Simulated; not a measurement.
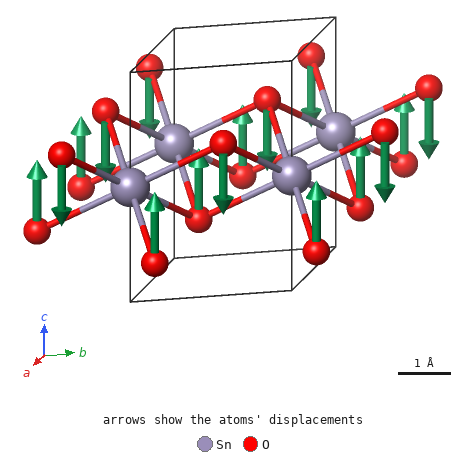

Normal modes of solid SnO₂ (a generated structure), space group P-3m1 (No. 164), at the zone centre. The optical levels lie at 387 (×2), 441 (×2), 456, 488 cm⁻¹. One mode is drawn. The green arrows are the displacements of the atoms (eigenvector over the root of the mass), of arbitrary overall length and sign. Style: ball-and-stick. Shown: the cell of the calculation, slightly off an axis.

These are results of DFT PBE+D3(BJ), scalar-relativistic, plane waves, PAW, not measurements. (plane-wave cutoff 420 eV; k-point mesh 12 × 12 × 6; occupations fixed; no spin polarisation)

Frequencies are those without the non-analytic (LO–TO) term.

Which of these frequencies is the drawn mode's?

Answer. The level at 488 cm⁻¹. This is the A₁g mode, the highest optical level, Raman-active by symmetry. The Sn atoms stay at rest; all motion is along c; atoms of one kind move against one another, with no net shift of their sublattice.

Timing: the PBE+D3(BJ) phonon run behind this needed 12 min on one thread of Arm Neoverse V2, with a peak memory of 1.2 GiB. Command: `dft run input.yaml --threads 1 --pin off --max-ram 2048MiB --backend cpu --events-out ev --progress --plain --runs-dir out`. The host was shared, and the program was a development build.
